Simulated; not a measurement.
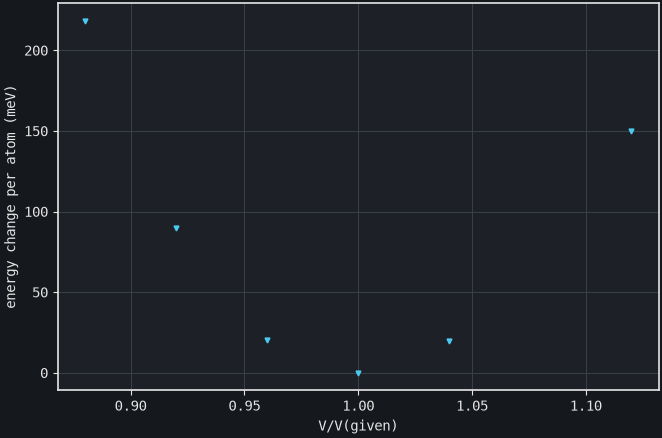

The picture above shows the energy change per atom against V/V(given) for Mo, space group P6_3/mmc (No. 194).

Structure:
```
Mo
1.0
     2.73844    0.00000    0.00000
    -1.36922    2.37156    0.00000
     0.00000    0.00000    4.91911
Mo
2
Cartesian
  0.0000 1.5810 1.2298
  1.3692 0.7905 3.6893
```

Computed with an electronic-structure code: plane-wave DFT, scalar-relativistic PAW made under PBE with cores redone for the functional, no dispersion; the given relaxed cell is scaled uniformly, energy at zero smearing counts from the unscaled cell, pressure at the given Fermi-Dirac smearing is positive in compression. Level: r2SCAN, no spin polarisation.

wave cutoff 500 eV; smearing width 0.1 eV; k mesh 15×15×7.

V(given) is 15.97 Å³/atom.

The point at V/V(given) 1.08 is left out of the plot. What does the calculation give there?

```json
{"V/V(given)": "1.08", "energy change per atom (meV)": "72"}
```

Time and hardware: 7 timed runs behind this (r2SCAN equation of state; inputs of 2 atoms) took 7.4 to 16 s of wall time each (median 9.2 s), on one thread of Intel Xeon Platinum 8259CL (Skylake/Cascade Lake). The hosts were shared, so the times are rough. The program was a development build.
